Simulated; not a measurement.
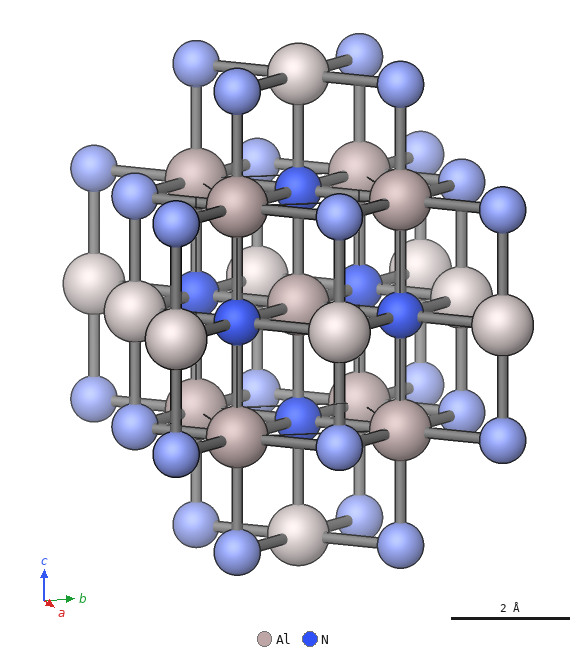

An orthographic ball-and-stick view of the structure, slightly off an axis. The parallelepiped is the conventional unit cell. Every bond is drawn to its end, so some atoms lie outside the box, in fainter colours.

AlN, space group I4/mmm (No. 139), a = 2.855 Å, b = 2.855 Å, c = 3.965 Å, α = 90.00°, β = 90.00°, γ = 90.00°. Starting structure: a structure type filled with these elements by a generator (whether the compound takes this form wasn't checked). The cell was then strained or its atoms displaced on purpose. It was run through an electronic-structure code as a DFT input.

This one geometry was computed with an electronic-structure code (DFT, plane waves, PAW) at three levels of theory: HSE06, r2SCAN and PBE. It was relaxed with r2SCAN and then strained.

Q: Which level gives the highest pressure at this volume, and what does that say about its equilibrium volume?

A: Highest: PBE (11.8 GPa), which points to the largest equilibrium volume. Lowest, with the smallest volume: HSE06 (3.8 GPa). Levels within 0.5 GPa of each other can't be told apart.

Q: How does the band gap change with the level of theory?

A: PBE: a gap of 4.69 eV, indirect; r2SCAN: a gap of 5.55 eV, indirect; HSE06: a gap of 6.11 eV, indirect.

Q: Collect the results in a table.

A:
| level | cutoff (eV) | k-mesh of the run's cell | gap (eV) | pressure (GPa) |
| --- | --- | --- | --- | --- |
| HSE06 | 420 | 8×8×8 | 6.11 | 3.8 |
| r2SCAN | 500 | 10×10×10 | 5.55 | 5.4 |
| PBE | 420 | 10×10×10 | 4.69 | 11.8 |

Gaps are taken on the k-mesh, the band path or extra points of each run.

Wall-clock times with 2 atoms in the input: PBE single point, 0.51 s; r2SCAN single point, 1 s; HSE06 single point, 11 s. They ran on 4 threads (processor not recorded). Each time covers all that its run computed. The program was a development build.
